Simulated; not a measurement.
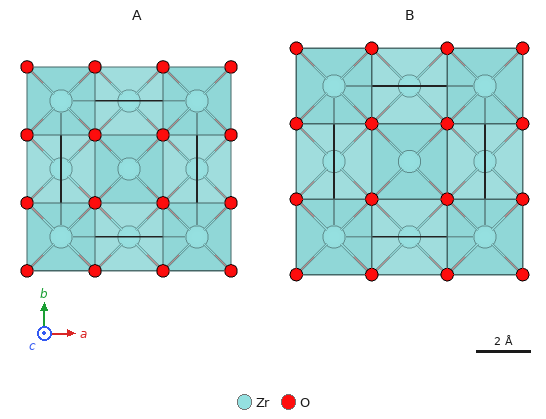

Two geometries of solid ZrO2 (built on the fluorite type), drawn at one scale. One is the start of a relaxation, the other its converged end. Style: polyhedral. Shown: the conventional cell (4 times the calculation's cell), along the c axis. Lengths and directions refer to the drawn axes.

All numbers below come from DFT, PBE, plane waves, PAW. Settings: plane-wave cutoff 420 eV; k-point mesh 8 × 8 × 8; occupations fermi dirac; smearing width 0.02 eV; no spin polarisation; cell and atoms relaxed; force threshold 0.005 eV/Å.

Question: Which one is relaxed?

Answer: Structure A is the relaxed one. The atoms keep their places relative to the cell (all moves are under 0.005 Å). The volume changes by −26.9 %, with a = b = c 5.678 → 5.116 Å (−9.9 %). Near-neighbour distances that change, for instance: O–Zr 2.459 → 2.215 Å. The space group stays Fm-3m (No. 225). After 5 accepted moves (7 points after the start) the energy has fallen by 1.910 eV per cell of the calculation. All forces vanish by symmetry, so only the cell relaxes. The pressure goes from −37.74 to 0.01 GPa. The SCF was repeated twice at an unchanged geometry on a basis and grid sized afresh for the cell, which shifted the energy by 10.5 meV per cell of the calculation at most.

Time and hardware: the PBE relaxation behind this (3 atoms in its input) took 5.8 s of wall time on 2 threads of Arm Neoverse V1. Command: `dft run input.yaml --threads 2 --pin off --max-ram 2211MiB --backend cpu --events-out ev --progress --plain --runs-dir out`. The host was shared, so the time is rough. The program was a development build.
